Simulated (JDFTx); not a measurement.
Geometry relaxation, with input and output: Al (part 2 of 2)

Al (1 atom in the cell); Kohn-Sham DFT of a periodic cell, LDA, SG15-PBE-1.2, no spin polarisation (JDFTx 1.7.0 (patched build)); cutoff 1088.45 eV, 5×5×5 k-mesh, fermi-dirac of 0.05 eV. The structure was built on a prototype by a generator; it need not be a known phase.

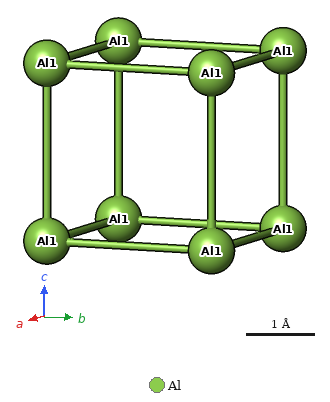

The geometry at step 2 of the log (ball-and-stick view of the cell of the calculation, seen slightly off an axis; atoms are numbered from 1 in the order of the input).

**What the program printed, continued**
```
# Ionic positions in lattice coordinates:
ion Al   0.000000000000000   0.000000000000000   0.000000000000000 1

# Forces in Cartesian coordinates:
force Al  -0.000000000000000  -0.000000000000000   0.000000000000000 1

# Energy components:
   Eewald =      -33.5154649398444491
       EH =       19.0624040808899124
     Eloc =      -61.2536780910290304
      Enl =      -15.0650547113409559
      Exc =       -7.6090228786298386
       KE =       29.3598913267562907
-------------------------------------
     Etot =      -69.0209252131980691
       TS =        0.0002137270482239
-------------------------------------
        F =      -69.0211389402462885

LatticeMinimize: Iter:   1  F: -69.021138940246288  |grad|_K:  4.303e-03  alpha:  7.000e+00  linmin: -1.000e+00

-------- Electronic minimization -----------
Will mix electronic density at each iteration.
	FillingsUpdate:  mu: +0.288330794  nElectrons: 11.000000
	FillingsUpdate:  mu: +0.312557658  nElectrons: 11.000000
SCF: Cycle:  0   F: -69.018376385369095   dF: -2.492e-02   |Residual|: 1.483e-01   |deigs|: 2.185e-03
	FillingsUpdate:  mu: +0.310312704  nElectrons: 11.000000
SCF: Cycle:  1   F: -69.020807410897774   dF: -2.431e-03   |Residual|: 6.036e-02   |deigs|: 2.627e-02
	FillingsUpdate:  mu: +0.308602288  nElectrons: 11.000000
SCF: Cycle:  2   F: -69.021450072028287   dF: -6.427e-04   |Residual|: 4.660e-03   |deigs|: 1.895e-02
	FillingsUpdate:  mu: +0.308589410  nElectrons: 11.000000
SCF: Cycle:  3   F: -69.021451001718987   dF: -9.297e-07   |Residual|: 1.408e-03   |deigs|: 5.270e-04
	FillingsUpdate:  mu: +0.308487286  nElectrons: 11.000000
SCF: Cycle:  4   F: -69.021451420324652   dF: -4.186e-07   |Residual|: 4.798e-04   |deigs|: 4.923e-04
	FillingsUpdate:  mu: +0.308482984  nElectrons: 11.000000
SCF: Cycle:  5   F: -69.021451482154433   dF: -6.183e-08   |Residual|: 1.837e-04   |deigs|: 6.190e-05
	FillingsUpdate:  mu: +0.308477471  nElectrons: 11.000000
SCF: Cycle:  6   F: -69.021451496573874   dF: -1.442e-08   |Residual|: 1.104e-04   |deigs|: 6.915e-05
	FillingsUpdate:  mu: +0.308479321  nElectrons: 11.000000
SCF: Cycle:  7   F: -69.021451499353773   dF: -2.780e-09   |Residual|: 7.108e-06   |deigs|: 2.768e-05
	FillingsUpdate:  mu: +0.308479978  nElectrons: 11.000000
SCF: Cycle:  8   F: -69.021451499574852   dF: -2.211e-10   |Residual|: 2.018e-05   |deigs|: 6.072e-06
	FillingsUpdate:  mu: +0.308479794  nElectrons: 11.000000
SCF: Cycle:  9   F: -69.021451499700476   dF: -1.256e-10   |Residual|: 5.346e-06   |deigs|: 4.514e-06
SCF: Converged (|Delta E|<1.000000e-09 for 2 iters).

Setting wave functions to eigenvectors of Hamiltonian
# Lattice vectors:
R =
[      5.03761            0            0  ]
[            0      5.03761            0  ]
[            0            0      5.03761  ]
unit cell volume = 127.842

# Strain tensor in Cartesian coordinates:
[   -0.0205641            0            0  ]
[            0   -0.0205641            0  ]
[            0            0   -0.0205641  ]

# Stress tensor in Cartesian coordinates [Eh/a0^3]:
[ -3.50649e-06            0            0  ]
[            0 -3.50649e-06            0  ]
[            0            0 -3.50649e-06  ]

# Ionic positions in lattice coordinates:
ion Al   0.000000000000000   0.000000000000000   0.000000000000000 1

# Forces in Cartesian coordinates:
force Al  -0.000000000000000  -0.000000000000000  -0.000000000000000 1

# Energy components:
   Eewald =      -34.0749750761479717
       EH =       18.7435131570472073
     Eloc =      -60.3950471720199360
      Enl =      -15.0795513387600941
      Exc =       -7.6225201134783163
       KE =       29.4073436259996477
-------------------------------------
     Etot =      -69.0212369173594738
       TS =        0.0002145823410064
-------------------------------------
        F =      -69.0214514997004756

LatticeMinimize: Iter:   2  F: -69.021451499700476  |grad|_K:  1.510e-04  alpha:  1.000e+00  linmin:  1.000e+00

-------- Electronic minimization -----------
Will mix electronic density at each iteration.
	FillingsUpdate:  mu: +0.308479794  nElectrons: 11.000000
	FillingsUpdate:  mu: +0.307704265  nElectrons: 11.000000
SCF: Cycle:  0   F: -69.021448926072893   dF: -2.413e-05   |Residual|: 4.574e-03   |deigs|: 4.070e-06
	FillingsUpdate:  mu: +0.307775489  nElectrons: 11.000000
SCF: Cycle:  1   F: -69.021451152057764   dF: -2.226e-06   |Residual|: 1.915e-03   |deigs|: 8.225e-04
	FillingsUpdate:  mu: +0.307830618  nElectrons: 11.000000
[... 3 further cycles ...]
SCF: Cycle:  5   F: -69.021451851729566   dF: -5.094e-10   |Residual|: 1.369e-05   |deigs|: 1.496e-05
	FillingsUpdate:  mu: +0.307833571  nElectrons: 11.000000
SCF: Cycle:  6   F: -69.021451851781677   dF: -5.211e-11   |Residual|: 1.758e-06   |deigs|: 3.538e-06
SCF: Converged (|Delta E|<1.000000e-09 for 2 iters).

Setting wave functions to eigenvectors of Hamiltonian
# Lattice vectors:
R =
[      5.04023            0            0  ]
[            0      5.04023            0  ]
[            0            0      5.04023  ]
unit cell volume = 128.041

# Strain tensor in Cartesian coordinates:
[   -0.0200558            0            0  ]
[            0   -0.0200558            0  ]
[            0            0   -0.0200558  ]

# Stress tensor in Cartesian coordinates [Eh/a0^3]:
[  2.61747e-09            0            0  ]
[            0  2.61747e-09            0  ]
[            0            0  2.61747e-09  ]

# Ionic positions in lattice coordinates:
ion Al   0.000000000000000   0.000000000000000   0.000000000000000 1

# Forces in Cartesian coordinates:
force Al  -0.000000000000000  -0.000000000000000  -0.000000000000000 1

# Energy components:
   Eewald =      -34.0573008336983776
       EH =       18.7535275470021681
     Eloc =      -60.4221056696617040
      Enl =      -15.0790901777780313
      Exc =       -7.6220893572301094
       KE =       29.4058211865229850
-------------------------------------
     Etot =      -69.0212373048430692
       TS =        0.0002145469386068
-------------------------------------
        F =      -69.0214518517816771

LatticeMinimize: Iter:   3  F: -69.021451851781677  |grad|_K:  1.129e-07  alpha:  1.000e+00  linmin:  1.000e+00

-------- Electronic minimization -----------
Will mix electronic density at each iteration.
	FillingsUpdate:  mu: +0.307833571  nElectrons: 11.000000
	FillingsUpdate:  mu: +0.307834191  nElectrons: 11.000000
SCF: Cycle:  0   F: -69.021451851763629   dF: -3.212e-12   |Residual|: 7.850e-07   |deigs|: 5.675e-07
	FillingsUpdate:  mu: +0.307834169  nElectrons: 11.000000
SCF: Cycle:  1   F: -69.021451851778124   dF: -1.450e-11   |Residual|: 2.583e-06   |deigs|: 7.748e-06
SCF: Converged (|Delta E|<1.000000e-09 for 2 iters).

Setting wave functions to eigenvectors of Hamiltonian
LatticeMinimize: 	Wolfe criterion not satisfied: alpha: 1  (E-E0)/|gdotd0|: 10.0566  gdotd/gdotd0: -54.4185 (taking cubic step)

-------- Electronic minimization -----------
Will mix electronic density at each iteration.
	FillingsUpdate:  mu: +0.307834169  nElectrons: 11.000000
	FillingsUpdate:  mu: +0.307833768  nElectrons: 11.000000
SCF: Cycle:  0   F: -69.021451851777599   dF: -1.350e-12   |Residual|: 5.835e-07   |deigs|: 7.375e-06
	FillingsUpdate:  mu: +0.307833786  nElectrons: 11.000000
SCF: Cycle:  1   F: -69.021451851782032   dF: -4.434e-12   |Residual|: 1.927e-06   |deigs|: 3.542e-06
SCF: Converged (|Delta E|<1.000000e-09 for 2 iters).

Setting wave functions to eigenvectors of Hamiltonian
# Lattice vectors:
R =
[      5.04023            0            0  ]
[            0      5.04023            0  ]
[            0            0      5.04023  ]
unit cell volume = 128.041

# Strain tensor in Cartesian coordinates:
[    -0.020056            0            0  ]
[            0    -0.020056            0  ]
[            0            0    -0.020056  ]

# Stress tensor in Cartesian coordinates [Eh/a0^3]:
[ -3.52607e-09            0            0  ]
[            0 -3.52607e-09            0  ]
[            0            0 -3.52607e-09  ]

# Ionic positions in lattice coordinates:
ion Al   0.000000000000000   0.000000000000000   0.000000000000000 1

# Forces in Cartesian coordinates:
force Al   0.000000000000000   0.000000000000000   0.000000000000000 1

# Energy components:
   Eewald =      -34.0573064195168058
       EH =       18.7535262527952824
     Eloc =      -60.4221008805602295
      Enl =      -15.0790902768148651
      Exc =       -7.6220898319778234
       KE =       29.4058238512426655
-------------------------------------
     Etot =      -69.0212373048317716
       TS =        0.0002145469502671
-------------------------------------
        F =      -69.0214518517820323

LatticeMinimize: Iter:   4  F: -69.021451851782032  |grad|_K:  1.520e-07  alpha:  4.668e-01  linmin:  1.000e+00
LatticeMinimize: Converged (|Delta F|<1.000000e-06 for 2 iters).

Dumping 'run.eigStats' ...
	eMin: -3.452913 at state 0 ( [ +0.000000 +0.000000 +0.000000 ] spin 0 )
	HOMO: +0.306198 at state 5 ( [ +0.000000 +0.400000 +0.400000 ] spin 0 )
	mu  : +0.307834
	LUMO: +0.332878 at state 8 ( [ +0.200000 +0.400000 +0.400000 ] spin 0 )
	eMax: +1.025749 at state 1 ( [ +0.000000 +0.000000 +0.200000 ] spin 0 )
	HOMO-LUMO gap: +0.026680
	Optical gap  : +0.050499 at state 5 ( [ +0.000000 +0.400000 +0.400000 ] spin 0 )
Done!
```

**Trajectory as extended XYZ (Å, eV, eV/Å), 5 frames, from step=0 to step=4**
```
1
Lattice="2.7218 0.0000 0.0000 0.0000 2.7218 0.0000 0.0000 0.0000 2.7218" Properties=species:S:1:pos:R:3:forces:R:3 step=0 energy=-1878.15592
Al    0.0000    0.0000    0.0000    0.0000   0.0000   0.0000
1
Lattice="2.7103 0.0000 0.0000 0.0000 2.7103 0.0000 0.0000 0.0000 2.7103" Properties=species:S:1:pos:R:3:forces:R:3 step=1 energy=-1878.16087
Al    0.0000    0.0000    0.0000    0.0000   0.0000   0.0000
1
Lattice="2.6658 0.0000 0.0000 0.0000 2.6658 0.0000 0.0000 0.0000 2.6658" Properties=species:S:1:pos:R:3:forces:R:3 step=2 energy=-1878.16938
Al    0.0000    0.0000    0.0000    0.0000   0.0000   0.0000
1
Lattice="2.6672 0.0000 0.0000 0.0000 2.6672 0.0000 0.0000 0.0000 2.6672" Properties=species:S:1:pos:R:3:forces:R:3 step=3 energy=-1878.16939
Al    0.0000    0.0000    0.0000    0.0000   0.0000   0.0000
1
Lattice="2.6672 0.0000 0.0000 0.0000 2.6672 0.0000 0.0000 0.0000 2.6672" Properties=species:S:1:pos:R:3:forces:R:3 step=4 energy=-1878.16939
Al    0.0000    0.0000    0.0000    0.0000   0.0000   0.0000
```

This output came from the following input.

**The input**
```
lattice \
    2.7217600000     0.0000000000     0.0000000000 \
    0.0000000000     2.7217600000     0.0000000000 \
    0.0000000000     0.0000000000     2.7217600000
latt-scale 1.889726124626 1.889726124626 1.889726124626
coords-type Lattice
ion Al     0.0000000000     0.0000000000     0.0000000000 1

ion-species pseudo/Al.upf
elec-cutoff 40
elec-ex-corr lda-PW
kpoint-folding 5 5 5
elec-smearing Fermi 0.0018374661
elec-n-bands 11
electronic-SCF nIterations 100 energyDiffThreshold 1e-09
electronic-minimize nIterations 30 energyDiffThreshold 1e-7
forces-output-coords Cartesian
lattice-minimize nIterations 40 energyDiffThreshold 1e-6

dump-name run.$VAR
dump End Ecomponents EigStats BandEigs Kpoints Forces Stress ElecDensity KEdensity
```

Launched with:
```bash
jdftx -c 1 -i Al.in -o Al.out
```

**Summary**

| quantity | value |
| --- | --- |
| outcome | converged |
| space group (tolerance 0.01 Å) | Pm-3m (221) |
| electrons treated | 11 |
| free energy | −1878.1694 eV |
| Fermi energy | 8.377 eV |
| gap on the k-point mesh | none (metallic) |
| pressure | 0.00 GPa |
| final volume | 18.97 Å³ |
| largest force (length of the vector) at the end | under 0.001 eV/Å |
| final cell | a = 2.667 Å, b = 2.667 Å, c = 2.667 Å, α = 90.00°, β = 90.00°, γ = 90.00° |
| hardware | 1 thread of Arm Neoverse V2, 24 GiB of memory available, shared host |
| wall time | 15 s |
| peak memory | 0.05 GiB |

**Notes**

Notes on the run: WARNING: this pseudopotential is for another kind of functional than that of the calculation, 'lda-PW'. Points of doubt noted for this run: coarse mesh.
